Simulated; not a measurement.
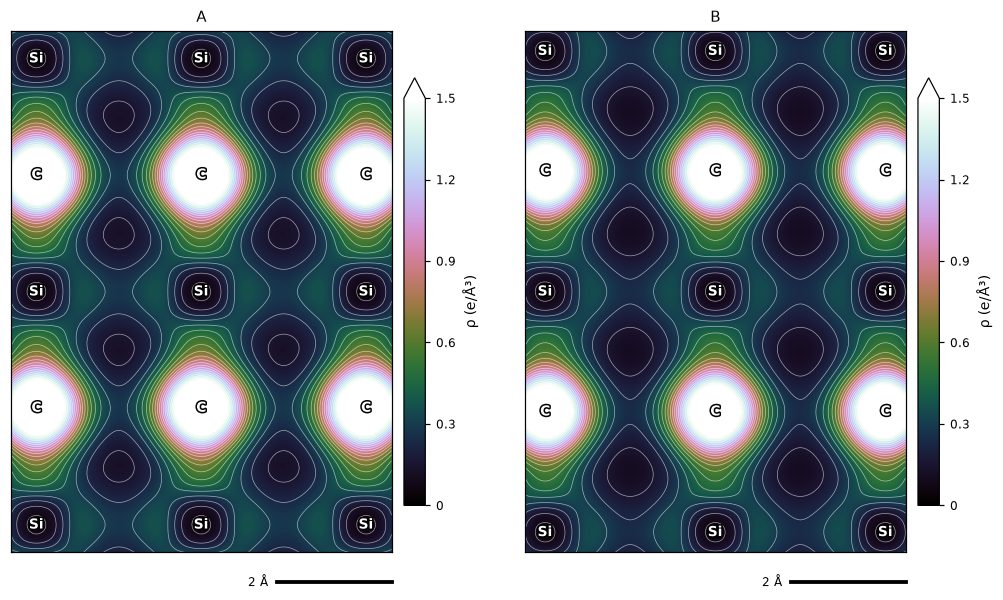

SiC. The valence electron density of two cells that differ in size, on the (101̄) plane of each (indices in the axes of the calculation cell), at one length scale and on one colour scale; one has 8.3 and the other 9.2 Å³ an atom.

Theory: DFT PBE, scalar-relativistic, plane waves, PAW.

The larger cell:

```cif
data_structure
_symmetry_space_group_name_H-M 'P 1'
_symmetry_Int_Tables_number 1
_cell_length_a 2.9616
_cell_length_b 2.9616
_cell_length_c 2.9616
_cell_angle_alpha 60.000
_cell_angle_beta 60.000
_cell_angle_gamma 60.000
_cell_volume 18.37
loop_
_atom_site_label
_atom_site_type_symbol
_atom_site_fract_x
_atom_site_fract_y
_atom_site_fract_z
_atom_site_occupancy
Si1 Si 0.00000 0.00000 0.00000 1
C1 C 0.50000 0.50000 0.50000 1
```

The smaller cell: a = 2.869 Å, b = 2.869 Å, c = 2.869 Å, α = 60.00°, β = 60.00°, γ = 60.00°.

Q: Which panel shows the smaller cell, and what does the compression change?

A: Panel A is the smaller cell, by 9 % in volume. From the larger cell to the smaller, the shortest Si–C contact goes from 2.09 to 2.03 Å, and the density at its midpoint from 0.59 to 0.66 e/Å³; the pressure goes from −19 to 0.0 GPa.

Wall-clock times with 2 atoms in the input: PBE single point, 3.2 s; PBE cell relaxation, 9.1 s. They ran on one thread of Arm Neoverse V1. Launch command: `dft run input.yaml --threads 1 --pin off --max-ram 2560MiB --backend cpu --events-out ev --progress --plain --runs-dir out`. This isn't a like-for-like benchmark. The hosts were shared, and the program was a development build.
